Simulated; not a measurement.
Band-structure calculation, with input and output: Ga$_{2}$AsP (part 2 of 2)

The same run, continued: Ga$_{2}$AsP (P-4m2, 8 atoms in the cell); DFT, r2SCAN, plane waves, PAW, no spin polarisation; cutoff 500 eV, 6×6×2 k-mesh, fixed occupations. The structure was built on a prototype by a generator; it need not be a known phase. The geometry comes from this level: r2SCAN.

File bands.tsv, continued
```
2.762713	-35.644765	-35.644765	-35.643283	-35.643283	-35.640402	-35.639915	-35.633793	-35.633539	-35.626316	-35.625772	-15.280903	-15.246323	-15.185625	-15.170365	-15.170365	-15.156281	-15.128942	-15.128942	-15.110403	-15.109258	-15.109258	-15.073578	-15.073578	-15.069778	-15.069378	-15.063196	-15.042405	-15.039041	-15.025497	-15.013885	-12.909736	-12.816285	-11.143058	-10.867035	-5.954738	-5.934246	-2.776537	-2.776537	-2.377197	-2.377197	-1.822078	-1.661122	-0.866066	-0.866066	-0.514884	-0.514884	1.649454	1.784880	2.628584	2.712518	2.884897	3.237472
3.561676	-35.645126	-35.644541	-35.644073	-35.643498	-35.638885	-35.638537	-35.633081	-35.632729	-35.626480	-35.626476	-15.261635	-15.248829	-15.233859	-15.218602	-15.160867	-15.141433	-15.131226	-15.127469	-15.121806	-15.113532	-15.099813	-15.086677	-15.083769	-15.069255	-15.053096	-15.049455	-15.045193	-15.044589	-15.023071	-15.012576	-11.348516	-11.340836	-11.094951	-11.084655	-6.501397	-6.430708	-6.322049	-6.254614	-2.421205	-2.398203	-2.350563	-2.330095	-1.569248	-1.558042	-0.962254	-0.949771	2.556865	2.563706	2.776567	2.777198	4.753468	4.888868
4.360639	-35.645991	-35.644705	-35.644188	-35.643378	-35.637012	-35.637012	-35.632443	-35.632443	-35.626930	-35.626930	-15.284935	-15.284935	-15.257295	-15.257295	-15.123484	-15.112198	-15.112198	-15.106050	-15.094201	-15.091100	-15.084313	-15.084071	-15.084071	-15.070904	-15.062611	-15.057530	-15.049661	-15.041694	-15.029036	-15.007204	-10.404318	-10.404318	-10.096516	-10.096516	-7.045121	-6.933781	-6.881666	-6.761418	-3.376890	-3.310827	-3.302344	-3.302344	-3.253776	-3.198192	-3.093182	-3.093182	2.790492	2.790492	3.097276	3.097276	3.116334	3.139221
```

File v_z.tsv
```
# z_ang	v_es[eV]	v_tot[eV]
# format = dft-planar-average/11
# xc	r2scan
# density_cutoff_ev	2000
# datasets	P=:simpson_from_first_knot:soft:shift=0	Ga=:simpson_from_first_knot:soft:shift=0	As=:simpson_from_first_knot:soft:shift=0
# lattice	3.932088770	0.000000000	0.000000000
# lattice	0.000000000	3.932088770	0.000000000
# lattice	0.000000000	0.000000000	11.103908863
# sites	8
# site	15	1.966044385	0.000000000	1.340337323
# site	31	1.966044385	1.966044385	0.000000000
# site	15	0.000000000	1.966044385	9.763571539
# site	31	0.000000000	0.000000000	8.424921017
# site	33	1.966044385	0.000000000	6.987301365
# site	31	1.966044385	1.966044385	5.551954431
# site	33	0.000000000	1.966044385	4.116607498
# site	31	0.000000000	0.000000000	2.678987845
0.000000	5.061922e0	-4.705880e0
0.137085	5.073323e0	-4.675747e0
0.274171	5.097573e0	-4.663006e0
0.411256	5.108599e0	-4.633599e0
0.548341	4.988838e0	-4.804420e0
0.685426	4.591465e0	-5.266342e0
0.822512	3.927302e0	-5.889889e0
0.959597	3.095703e0	-6.701621e0
1.096682	2.286005e0	-7.548895e0
1.233768	1.760940e0	-8.135542e0
1.370853	1.644263e0	-8.267405e0
1.507938	1.945096e0	-7.930269e0
1.645024	2.621366e0	-7.197201e0
1.782109	3.469015e0	-6.340252e0
1.919194	4.238214e0	-5.610621e0
2.056279	4.793445e0	-5.057957e0
2.193365	5.059810e0	-4.700833e0
2.330450	5.103551e0	-4.632075e0
2.467535	5.088243e0	-4.612635e0
2.604621	5.083128e0	-4.597288e0
2.741706	5.109061e0	-4.544568e0
2.878791	5.173291e0	-4.437104e0
3.015876	5.263459e0	-4.336649e0
3.152962	5.270968e0	-4.324718e0
3.290047	5.173126e0	-4.507239e0
3.427132	5.228122e0	-4.568058e0
3.564218	5.608753e0	-4.266293e0
3.701303	6.185200e0	-3.791866e0
3.838388	6.779529e0	-3.268959e0
3.975474	7.253780e0	-2.830043e0
4.112559	7.440002e0	-2.671428e0
4.249644	7.273050e0	-2.815968e0
4.386729	6.809960e0	-3.246976e0
4.523815	6.215398e0	-3.777502e0
4.660900	5.628713e0	-4.262149e0
4.797985	5.227574e0	-4.584542e0
4.935071	5.155577e0	-4.540508e0
5.072156	5.256437e0	-4.348700e0
5.209241	5.262798e0	-4.320183e0
5.346326	5.183022e0	-4.373863e0
5.483412	5.132702e0	-4.438279e0
5.620497	5.132702e0	-4.438279e0
5.757582	5.183022e0	-4.373863e0
5.894668	5.262798e0	-4.320183e0
6.031753	5.256437e0	-4.348700e0
6.168838	5.155577e0	-4.540508e0
6.305924	5.227574e0	-4.584542e0
6.443009	5.628713e0	-4.262149e0
6.580094	6.215398e0	-3.777502e0
6.717179	6.809960e0	-3.246976e0
6.854265	7.273050e0	-2.815968e0
6.991350	7.440002e0	-2.671428e0
7.128435	7.253780e0	-2.830043e0
7.265521	6.779529e0	-3.268959e0
7.402606	6.185200e0	-3.791866e0
7.539691	5.608753e0	-4.266293e0
7.676776	5.228122e0	-4.568058e0
7.813862	5.173126e0	-4.507239e0
7.950947	5.270968e0	-4.324718e0
8.088032	5.263459e0	-4.336649e0
8.225118	5.173291e0	-4.437104e0
8.362203	5.109061e0	-4.544568e0
8.499288	5.083128e0	-4.597288e0
8.636374	5.088243e0	-4.612635e0
8.773459	5.103551e0	-4.632075e0
8.910544	5.059810e0	-4.700833e0
9.047629	4.793445e0	-5.057957e0
9.184715	4.238214e0	-5.610621e0
9.321800	3.469015e0	-6.340252e0
9.458885	2.621366e0	-7.197201e0
9.595971	1.945096e0	-7.930269e0
9.733056	1.644263e0	-8.267405e0
9.870141	1.760940e0	-8.135542e0
10.007227	2.286005e0	-7.548895e0
10.144312	3.095703e0	-6.701621e0
10.281397	3.927302e0	-5.889889e0
10.418482	4.591465e0	-5.266342e0
10.555568	4.988838e0	-4.804420e0
10.692653	5.108599e0	-4.633599e0
10.829738	5.097573e0	-4.663006e0
10.966824	5.073323e0	-4.675747e0
```

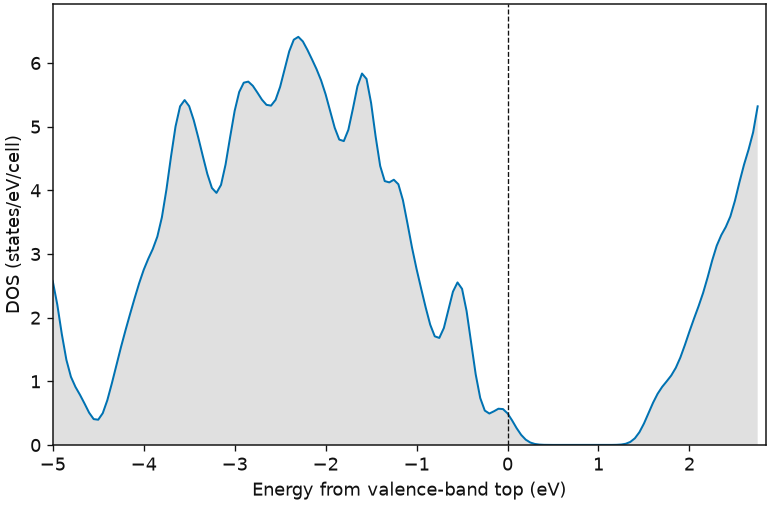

Figure 1. Density of states (the curve is built from the levels of the k mesh with Gaussians 0.3 eV wide, which also blur the band edges), with energies from the valence-band top. There is a gap of 1.59 eV on the k-point mesh. Small ripples come from the finite k-point mesh.

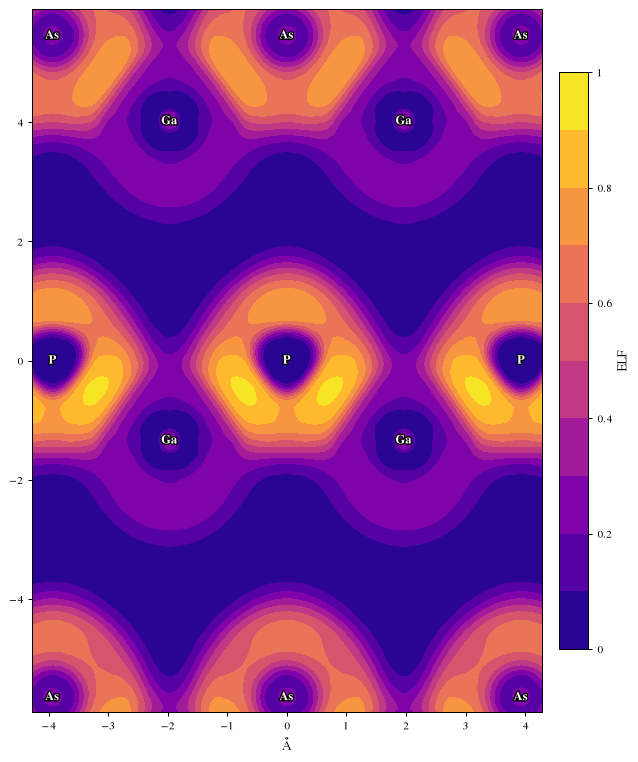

Figure 2. Electron localisation function on the (100) plane of the conventional cell. Atoms in the plane: P, Ga and As. Ga–P (2.38 Å): the ELF is about 0.80 at the midpoint. Ga–As (2.44 Å): the ELF peaks at about 0.80 between the atoms, as expected for localised, shared-pair bonding. The fields are those of the smooth PAW valence density.

The run was set up as follows.

Input
```yaml
crystal:
  lattice:
    - [3.9320887697, 0.0, 0.0]
    - [0.0, 3.9320887697, 0.0]
    - [0.0, 0.0, 11.1039088626]
  atoms:
    - { symbol: P, position: [0.5, 0.0, 0.1207086027] }
    - { symbol: Ga, position: [0.5, 0.5, 0.0] }
    - { symbol: P, position: [0.0, 0.5, 0.8792913973] }
    - { symbol: Ga, position: [0.0, 0.0, 0.7587347052] }
    - { symbol: As, position: [0.5, 0.0, 0.6292650139] }
    - { symbol: Ga, position: [0.5, 0.5, 0.5] }
    - { symbol: As, position: [0.0, 0.5, 0.3707349861] }
    - { symbol: Ga, position: [0.0, 0.0, 0.2412652948] }
kpoints:
  mp_grid: { grid: [6, 6, 2] }
  band_path:
    path:
      - [0.0, 0.0, 0.0]
      - [0.0, 0.5, 0.0]
      - [0.5, 0.5, 0.0]
      - [0.0, 0.0, 0.5]
      - [0.0, 0.5, 0.5]
      - [0.5, 0.5, 0.5]
    npoints: 1
hamiltonian:
  xc: r2scan
scf:
  occupations: { method: fixed }
  n_extra_bands: 6
output:
  forces: true
  stress: true
  eigenvalues: true
  write_density: true
  write_potential: true
  elf: true
  volumetric_format: npy
```

Launch command:
```bash
dft run input.yaml --threads 4 --pin off --max-ram 6451MiB --backend cpu --events-out ev --progress --plain --runs-dir out
```

Key numbers

```tsv
quantity	value
outcome	converged
space group (tolerance 0.01 Å)	P-4m2 (115)
electrons treated	92
free energy	−26412.4005 eV
Fermi energy	7.454 eV
gap on the k-point mesh	1.59 eV
pressure	0.00 GPa
largest force (length of the vector)	0.001 eV/Å
hardware	4 threads of Arm Neoverse V2, 24 GiB of memory available, shared host
wall time	12 s (CPU time 44 s)
peak memory	0.88 GiB
```
